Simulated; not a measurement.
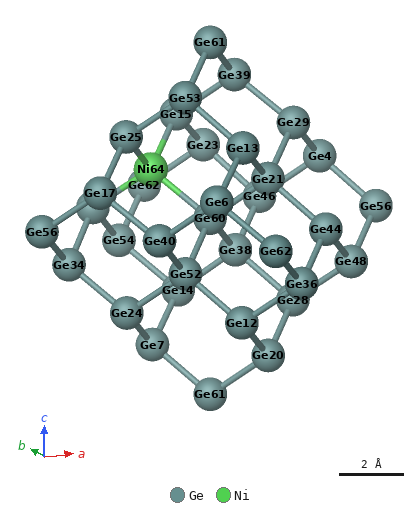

This is the input geometry for a relaxation of a defect cell of composition Ge63Ni (cell charge +1). Style: ball-and-stick. Shown: the atoms within 5.8 Å of the atom that moves most (axes of the cell of the calculation (origin shifted)), slightly off an axis.

Method: DFT, PBEsol, PAW, plane waves.

(plane-wave cutoff 420 eV; k-point mesh 1 × 1 × 1; mesh shifted by (0.25, 0.25, 0.25); collinear spin; atoms relaxed in a fixed cell; force threshold 0.03 eV/Å; at most 80 steps)

```
Ge Ni
1.0
    11.35118    0.00000    0.00000
     0.00000   11.35118    0.00000
     0.00000    0.00000   11.35118
Ge Ni
63 1
Direct
  0.99684 0.00060 0.99958
  0.99848 0.99569 0.49802
  0.99820 0.50157 0.00060
  0.00330 0.50002 0.50061
  0.49718 0.99886 0.00005
  0.49844 0.99983 0.50050
  0.50130 0.49676 0.00201
  0.12297 0.12754 0.12353
  0.12548 0.12970 0.62533
  0.12462 0.62633 0.12326
  0.12657 0.62613 0.62623
  0.62289 0.12558 0.12470
  0.62519 0.12385 0.62194
  0.62863 0.62426 0.12396
  0.62434 0.62843 0.62411
  0.25064 0.25299 0.00221
  0.24876 0.25332 0.49696
  0.24895 0.75038 0.99950
  0.25110 0.74974 0.49954
  0.75095 0.25071 0.99884
  0.75016 0.25063 0.50174
  0.75087 0.74551 0.99979
  0.75227 0.74750 0.50422
  0.37699 0.37637 0.12371
  0.37461 0.37555 0.62439
  0.37399 0.87652 0.12267
  0.37627 0.87275 0.62131
  0.87555 0.37897 0.12388
  0.87693 0.37875 0.62748
  0.87626 0.87244 0.12466
  0.87645 0.87327 0.62226
  0.24930 0.00102 0.25071
  0.24943 0.99983 0.75055
  0.25149 0.49671 0.24741
  0.25028 0.49990 0.74745
  0.75236 0.99994 0.25047
  0.74603 0.00125 0.74921
  0.75157 0.50138 0.25185
  0.74829 0.50071 0.75026
  0.37519 0.12307 0.37647
  0.37457 0.12801 0.87809
  0.37310 0.62402 0.37716
  0.37501 0.62519 0.87594
  0.87270 0.12156 0.37312
  0.87277 0.12308 0.87639
  0.87233 0.62512 0.37208
  0.87383 0.62435 0.87416
  0.99915 0.24951 0.24773
  0.00061 0.25013 0.75163
  0.00040 0.75013 0.25165
  0.99948 0.75188 0.75097
  0.50272 0.24936 0.24949
  0.50243 0.25081 0.74998
  0.50029 0.74866 0.25084
  0.50068 0.75325 0.74913
  0.12337 0.37734 0.37315
  0.12355 0.37675 0.87630
  0.12747 0.87537 0.37606
  0.12132 0.87766 0.87630
  0.62593 0.37559 0.37474
  0.62543 0.37223 0.87501
  0.62583 0.87585 0.37463
  0.62501 0.87440 0.87442
  0.49883 0.50286 0.49886
```

> What does the optimiser find from here?

The energy falls by 0.900 eV per cell of the calculation in 6 geometry steps. Largest force component: 1.1 eV/Å at the start, 0.014 eV/Å at the end. Ge60 moves most: 0.23 Å along [−2 1 1]. By element the largest moves are Ge 0.23 Å, Ni 0.07 Å. The cell doesn't change. Among the contacts that change: Ge15–Ni64 2.466 → 2.243 Å, Ge60–Ni64 2.481 → 2.274 Å, Ge25–Ni64 2.471 → 2.274 Å, Ge42–Ni64 2.416 → 2.275 Å. Bond angles that change, for instance: Ge52–Ge60–Ni64 109.7° → 118.1°, Ge21–Ge60–Ge38 109.6° → 103.7°, Ge44–Ge21–Ge60 108.3° → 113.1°. The run took 27 s on 1 × NVIDIA GB300 Max-Q with 8 threads of Arm Neoverse-V2, peak memory 2.3 GiB.

Step by step:

```csv
step,"E − E(0), meV/atom","largest force component, eV/Å"
0,0.00,1.0771
1,-11.75,0.3407
2,-12.66,0.2565
3,-13.55,0.1804
4,-13.71,0.2457
5,-14.04,0.0441
6,-14.07,0.0137
```

The end point in the same view:

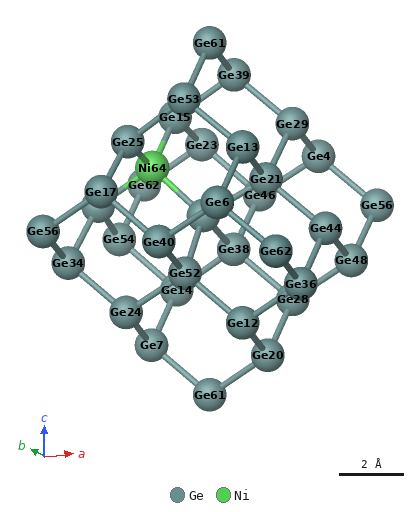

Limits of the set-up: the cell is charged, on a uniform background, and energies carry no finite-size correction.
